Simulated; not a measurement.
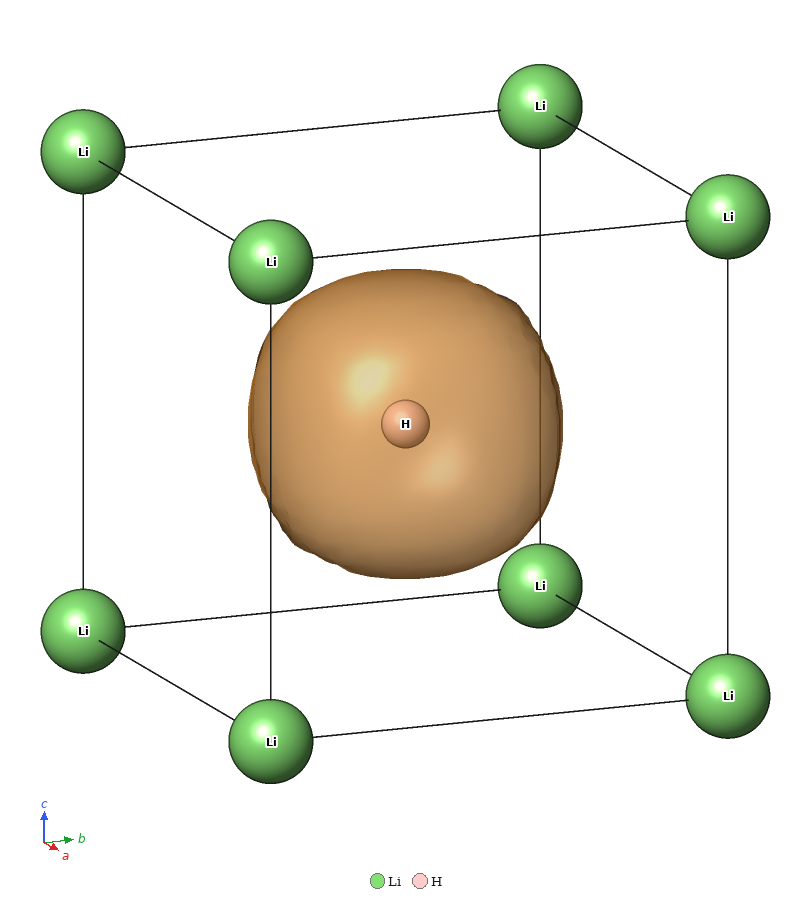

*LiH. Isosurface of the electron localisation function at 0.9 (orange), seen slightly off an axis. Core shells and regions of very low density are left out.*

Space group Pm-3m; started from the CsCl prototype, which need not be the ambient phase; changed on purpose from its base cell (hydrostatic strain +4.9%); computed pressure about −4 GPa in this cell.

The calculation used DFT, PBE, plane waves, PAW.

> What do the ELF domains correspond to?

At this value the surface marks out one region around a hydrogen nucleus, counted in one cell of 2 atoms. Any copies at cell faces, edges or corners count once.

Values along some short contacts:
Li–H (2.27 Å): the ELF climbs to about 1 towards the hydrogen (a hydride-like H with a filled shell, bound largely ionically).

Run time: the PBE single point behind this (2 atoms in its input) took 0.35 s on 4 threads of Arm Neoverse V1. The host was shared with other jobs. The program was a development build.
